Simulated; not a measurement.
```
Ge
1.0
     5.24058    0.00000    0.00000
     0.00000    5.24058    0.00000
     0.00000    0.00000    2.65536
Ge
3
Direct
  0.00000 0.00000 0.00000
  0.00000 0.50000 0.00000
  0.50000 0.00000 0.00000
```

Space group P4/mmm; a generated structure, not necessarily the stable one.

These are results of an electronic-structure code, Kohn-Sham DFT of a periodic cell, HSE06 form with a typed share of exact exchange, built-in PAW, not measurements.

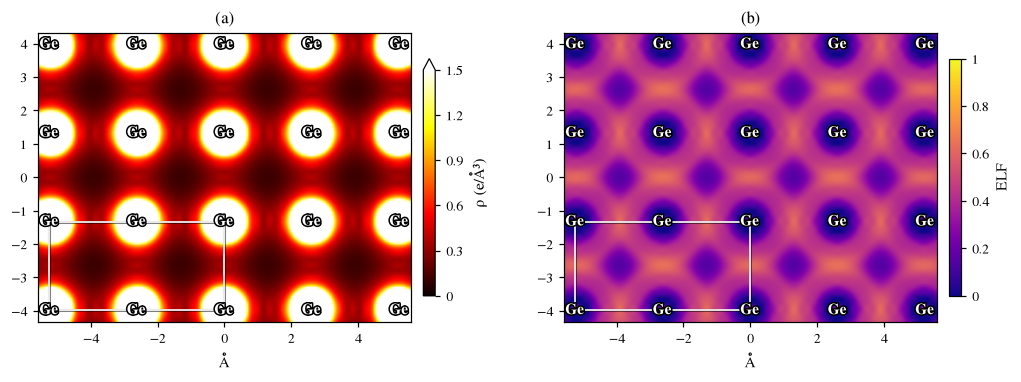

Ge. (a) valence charge density (pseudo); (b) electron localisation function on the (100) plane of the conventional cell.

Core electrons are frozen (PAW), and the valence fields are smoothed inside the atomic spheres.

Interpret the plot.

The section cuts through Ge sites. Ge–Ge (2.62 Å): the density is about 0.39 e/Å³ at the midpoint; the ELF peaks at about 0.60 between the atoms. Between the atoms the lowest density in this plane is 0.11 e/Å³.

The run behind this (3 atoms in its input) took 20 s of wall time on one NVIDIA H100 GPU, with 2 threads of AMD EPYC 7R13 (Zen 3). The host was shared, and the program was a development build.
